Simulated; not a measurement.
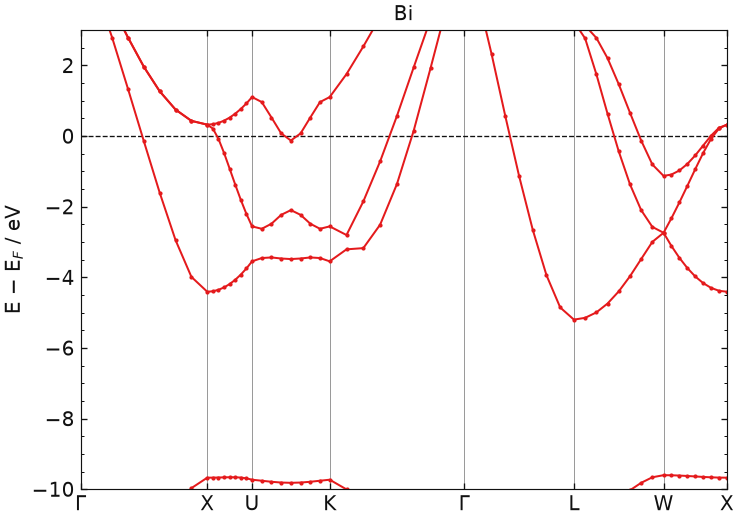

Band structure. Energies are counted from the Fermi level. The path runs straight from each named point to the next.

Which Bravais lattice do the labels of the path belong to?

A face-centred cubic lattice: the path Γ–X–U–K–Γ–L–W–X runs through the special points of its Brillouin zone.

System: Bi, space group Fm-3m, 1 atom in the cell.

```
Bi
1.0
     0.00000    2.51465    2.51465
     2.51465    0.00000    2.51465
     2.51465    2.51465    0.00000
Bi
1
Direct
  0.00000 0.00000 0.00000
```

Level of theory: DFT, PBE, PAW with the program's default frozen-core files, scalar-relativistic, no spin polarisation, 16×16×16 k mesh, 420 eV cutoff.

Does this material conduct, going by its bands?

A metal: 3 bands cross the Fermi level along this path.

Spin-orbit coupling is left out, which matters for Bi.

Cost: the run behind this took 7 s of wall time on one thread (processor not recorded). The program was a development build.
